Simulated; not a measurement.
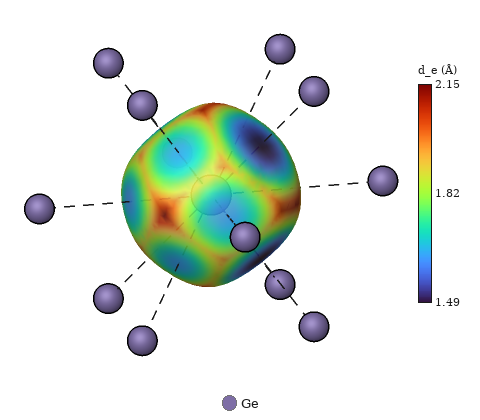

Hirshfeld surface computed for one Ge atom in Ge in space group Fmmm, coloured by d_e. Dashed lines lead to the closest neighbours outside.

The surface is where the fragment's share of the procrystal density (the sum of the densities of spherically averaged neutral Hartree-Fock atoms) equals one half. d_i and d_e are the distances from the surface to the nearest nucleus inside and outside.

Source of the atomic positions: the geometry relaxed with DFT PBE, scalar-relativistic, plane waves, PAW; the starting structure was generated, so it need not be a known form of this composition.

```cif
data_structure
_symmetry_space_group_name_H-M 'P 1'
_symmetry_Int_Tables_number 1
_cell_length_a 4.0486
_cell_length_b 4.1254
_cell_length_c 4.6768
_cell_angle_alpha 90.000
_cell_angle_beta 90.000
_cell_angle_gamma 90.000
_cell_volume 78.11
loop_
_atom_site_label
_atom_site_type_symbol
_atom_site_fract_x
_atom_site_fract_y
_atom_site_fract_z
_atom_site_occupancy
Ge1 Ge 0.00000 0.00000 0.00000 1
Ge2 Ge 0.00000 0.50000 0.50000 1
Ge3 Ge 0.50000 0.00000 0.50000 1
Ge4 Ge 0.50000 0.50000 0.00000 1
```

What is the shortest distance from the fragment to an atom outside it?

Ge–Ge, 2.89 Å.

How is the surface shared among contacts (nearest atom inside ··· nearest atom outside)?

Ge···Ge 100 %. The surface faces 12 neighbours with more than 2 % of its area each: 12 Ge.

Give the size and shape of the surface.

It encloses about 14.3 Å³, has an area of about 29 Å² and a globularity of 0.99 (1 for a sphere).

The PBE cell relaxation behind this took 1.9 min of wall time on one thread (processor not recorded). The program was a development build.
